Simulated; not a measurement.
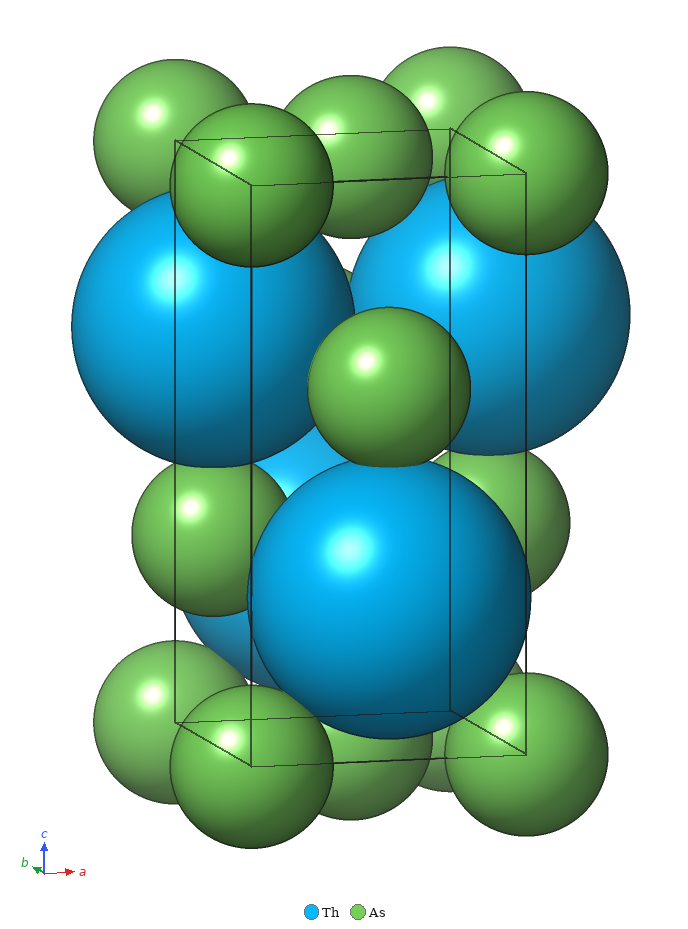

Figure: space-filling view slightly off an axis. The frame is the conventional unit cell; atoms at its boundary are shown with their periodic copies.

ThAs₂, space group P4/nmm (No. 129), a = 4.128 Å, b = 4.128 Å, c = 8.527 Å, α = 90.00°, β = 90.00°, γ = 90.00°. The model was built from a structure type known for this compound. Earlier steps of the study may have refined or changed the cell and positions. It was the input of a calculation with the program.

This one geometry was computed with an electronic-structure code (DFT, plane waves, PAW) at five levels of theory: PBE, LDA, r2SCAN, PBE with spin-orbit coupling and PBEsol.

Which level gives the highest pressure at this volume, and what does that say about its equilibrium volume?

Highest: PBE (0.0 GPa), r2SCAN (-0.1 GPa) and PBE with spin-orbit coupling (-0.1 GPa), which points to the largest equilibrium volume. Lowest, with the smallest volume: LDA (-5.4 GPa). Levels within 0.5 GPa of each other can't be told apart.

How does the band gap change with the level of theory?

All levels give a metal.

Collect the results in a table.

| level | cutoff (eV) | k-mesh of the run's cell | gap (eV) | pressure (GPa) |
| --- | --- | --- | --- | --- |
| PBE | 420 | 8×8×4 | metal | 0.0 |
| LDA | 420 | 8×8×4 | metal | -5.4 |
| r2SCAN | 500 | 8×8×4 | metal | -0.1 |
| PBE with spin-orbit coupling | 420 | 8×8×4 | metal | -0.1 |
| PBEsol | 420 | 8×8×4 | metal | -3.7 |

Gaps are taken on the k-mesh or band path of each run.

Wall time of the runs with 6 atoms in the input: PBEsol single point, 4.6 s; LDA single point, 5.1 s; r2SCAN single point, 9.7 s; PBE single point, 26 s; PBE single point with spin-orbit coupling, 45 s. They ran on 4 threads of Intel Xeon Platinum 8488C (Sapphire Rapids). The times give a sense of scale, and aren't a controlled comparison. The hosts were shared with other jobs. The program was a development build.
